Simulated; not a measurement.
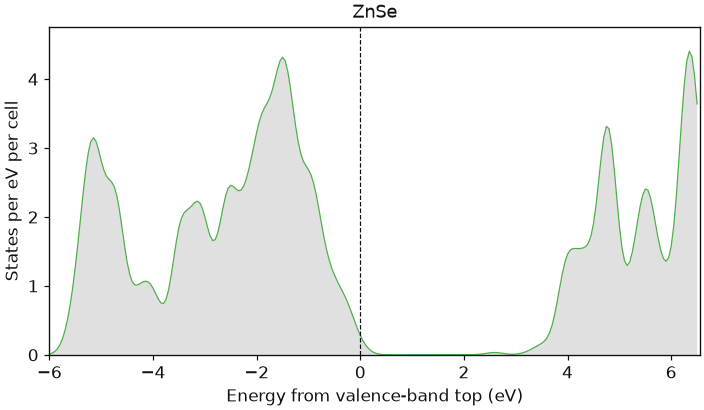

Density of states. Energies are counted from the top of the valence band. The curve is built from the levels of the k mesh with Gaussians 0.4 eV wide, which also blur the band edges.

The input:

```
crystal:
  lattice:
    - [3.9997796023, 0.0, 0.0]
    - [-1.9998898011, 3.4639107452, 0.0]
    - [0.0, 0.0, 6.4381060677]
  atoms:
    - { symbol: Zn, position: [0.3333333333, 0.6666666667, -0.0012690051] }
    - { symbol: Zn, position: [0.6666666667, 0.3333333333, 0.4987309949] }
    - { symbol: Se, position: [0.3333333333, 0.6666666667, 0.3762690051] }
    - { symbol: Se, position: [0.6666666667, 0.3333333333, 0.8762690051] }
kpoints:
  mp_grid: { grid: [6, 6, 4] }
  band_path:
    path:
      - [0.0, 0.0, 0.0]
      - [0.5, 0.0, 0.0]
      - [0.3333333333, 0.3333333333, 0.0]
      - [0.0, 0.0, 0.5]
      - [0.5, 0.0, 0.5]
      - [0.3333333333, 0.3333333333, 0.5]
    npoints: 1
hamiltonian:
  xc: hse06
scf:
  occupations: { method: fixed }
  n_extra_bands: 5
output:
  forces: true
  stress: true
  eigenvalues: true
```

Launched with:
```bash
dft run input.yaml --threads 2 --pin off --max-ram 2211MiB --backend cpu --events-out ev --progress --plain --runs-dir out
```

**Is there a gap at the Fermi level, and how wide?**

There is a gap; over the k points computed it is 2.59 eV (direct among those points).

**Where is the tallest peak of the filled states in the window?**

Within the window shown, the tallest peak of the filled states lies 1.5 eV under the valence-band top, at about 4.3 states per eV and cell.

The HSE06 single point behind this (4 atoms in its input) needed 3.7 min (wall time) on 2 threads of Intel Xeon Platinum 8259CL (Skylake/Cascade Lake). The host was shared, and the program was a development build.
